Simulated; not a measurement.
System: InGa5P6, space group P-4m2, 12 atoms in the cell.

```
In Ga P
1.0
     3.94069    0.00000    0.00000
     0.00000    3.94069    0.00000
     0.00000    0.00000   16.79714
In Ga P
1 5 6
Direct
  0.50000 0.50000 0.50000
  0.00000 0.00000 0.67548
  0.00000 0.00000 0.32452
  0.50000 0.50000 0.16219
  0.00000 0.00000 0.00000
  0.50000 0.50000 0.83781
  0.50000 0.00000 0.40482
  0.00000 0.50000 0.24329
  0.50000 0.00000 0.08109
  0.00000 0.50000 0.91891
  0.50000 0.00000 0.75671
  0.00000 0.50000 0.59518
```

Computed with an electronic-structure code: DFT LDA, scalar-relativistic, plane waves, PAW, no spin polarisation, 8×8×2 k mesh, Gaussian smearing of 0.02 eV.

What does the calculation give for the electronic structure? The path is Γ–X–M–Γ–Z–R–A–Z|X–R|M–A.

A semiconductor. The gap along this path is 1.02 eV and direct: both edges lie at Γ. Two bands meet at the valence-band top at Γ: it is doubly degenerate (spin aside). The next level lies only 0.09 eV lower. The top valence band spans 2.7 eV and the lowest conduction band 1.8 eV. The direct gaps are 4.03 eV at M, 1.76 eV at R and 4.69 eV at A.

The structure is an invented one, so it need not be a known or stable phase.

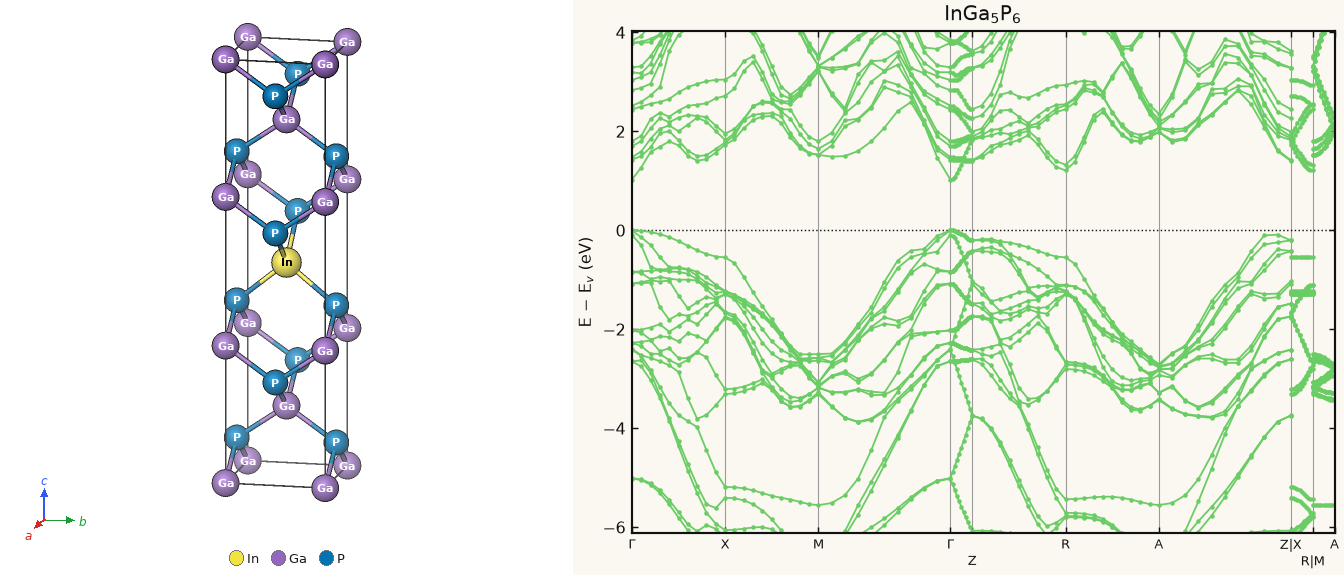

Band structure, beside the structure. Energies are counted from the top of the valence band.

The LDA single point behind this (12 atoms in its input) took 8.3 min on one thread of Intel Xeon at 2.5 GHz (Skylake/Cascade Lake), with a peak memory of 1.3 GiB. Launch command: `dft run input.yaml --threads 1 --pin off --max-ram 2560MiB --backend cpu --events-out ev --progress --plain --runs-dir out`. The host was shared, so the time is rough. The program was a development build.
